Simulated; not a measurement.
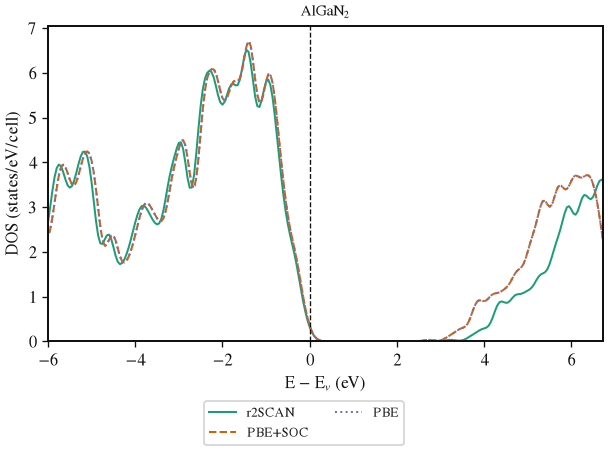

Total densities of states of AlGaN₂, space group Pmn2_1 (No. 31), 8 atoms in the cell, by three methods on the same cell. The curves are built from the levels of the k mesh with Gaussians 0.3 eV wide, which also blur the band edges. Each is counted from its own valence-band top.

### How do the methods compare?

r2SCAN gives a gap of 3.23 eV, PBE+SOC gives a gap of 2.73 eV and PBE gives a gap of 2.73 eV.

Settings. r2SCAN: DFT, r2SCAN, plane waves, PAW, no spin polarisation, 8×4×6 k mesh, 500 eV cutoff. PBE+SOC: DFT, PBE with spin-orbit coupling, plane waves, PAW, 8×4×6 k mesh, 420 eV cutoff. PBE: DFT, PBE, plane waves, PAW, no spin polarisation, 8×4×6 k mesh, 420 eV cutoff, Fermi-Dirac smearing of 0.02 eV.

Run times: 3 timed runs behind this (inputs of 8 atoms) needed 7.4 to 32 s of wall time each, on 4 threads of Arm Neoverse V2. The hosts were shared, so the times are rough. The program was a development build.
